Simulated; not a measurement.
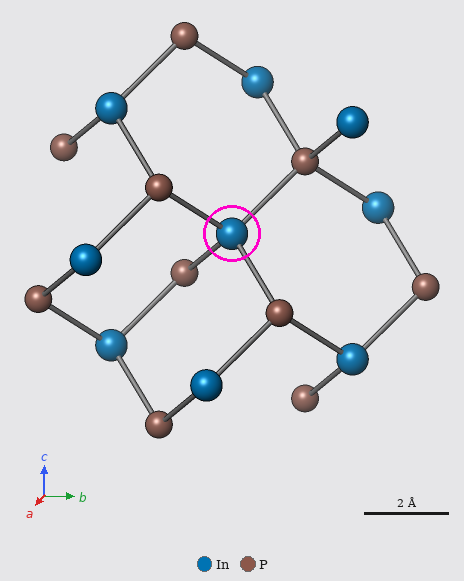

Perfect InP. A ball-and-stick model of the atoms within 5.4 Å of one point, in a slice 5.0 Å thick across the line of sight, seen slightly off an axis.

The calculation used DFT, PBEsol, PAW, plane waves. Set-up: plane-wave cutoff 420 eV; k-point mesh 1 × 1 × 1; mesh shifted by (0.25, 0.25, 0.25); collinear spin. Fermi-Dirac smearing of 0.01 eV. The axes drawn are those of the host's conventional cell.

An indium atom is taken out (a vacancy) at the ringed place, in charge state 0. The supercell has 64 sites, and the atoms are relaxed at the host's cell.

How do the neighbours respond?

Around the empty In site the host had 4 P at 2.55 Å; after relaxation the nearest atoms are 4 P at 2.03 to 2.31 Å. Of the host's atoms, a phosphorus atom moves furthest from its site, by 0.52 Å. The cell's net moment is 1.00 μB.

The relaxed defect, seen from the same direction:

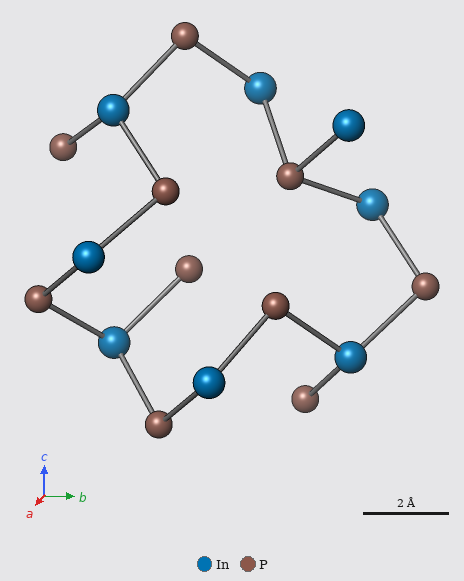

Timing: the PBEsol relaxation behind this (63 atoms in its input) took 13 s of wall time on one NVIDIA GB300 GPU, with 8 threads of Arm Neoverse V2. The machine was shared, so the time is rough. The program was a development build.
